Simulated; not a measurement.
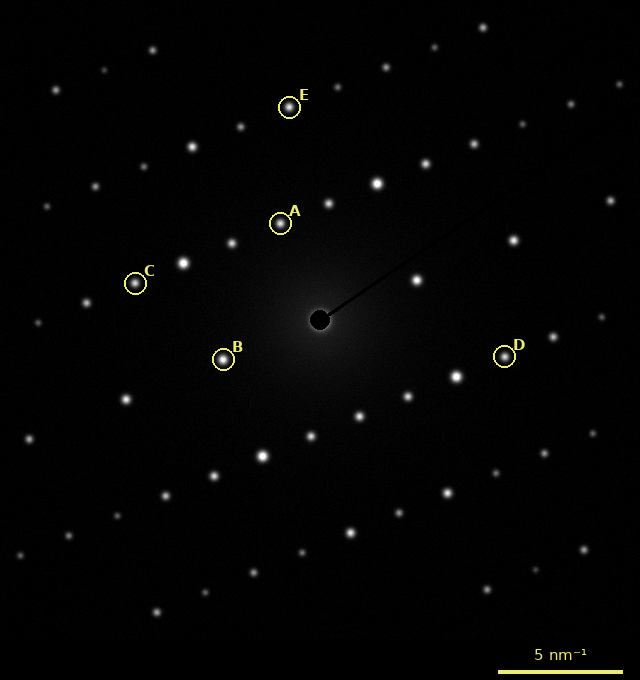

Simulated selected-area electron diffraction pattern (120 kV, kinematic approximation, thin crystal, B = 0.3 Å² for all atoms). The zone axis points towards the electron source and the pattern is seen from the source side.

Crystal: B2Ru, space group Pmmn (No. 59), a = 2.890 Å, b = 4.714 Å, c = 4.122 Å. Structure: coordinates from a relaxation (final pressure about -12 GPa) with DFT, PAW plane waves, r2scan; the starting structure was generated, so it need not be a known form of this composition.

Spot A is indexed -1 0 1 and spot B 0 -2 0.

Q: What are the indices of the remaining marked spots?

A: C = A + (3/2)B = -1 -3 1 (d = 1.309 Å). D = −A − (3/2)B = 1 3 -1 (d = 1.309 Å). E = 2A − (1/2)B = -2 1 2 (d = 1.148 Å).

Q: Give [uvw].

A: The cross product of A and B is parallel to [101]; every spot obeys hu + kv + lw = 0.

Cost: the run behind this (6 atoms in its input) took 43 s (wall time) on 2 threads of Arm Neoverse V2, with a peak memory of 0.51 GiB. The host was shared with other jobs. The program was a development build.
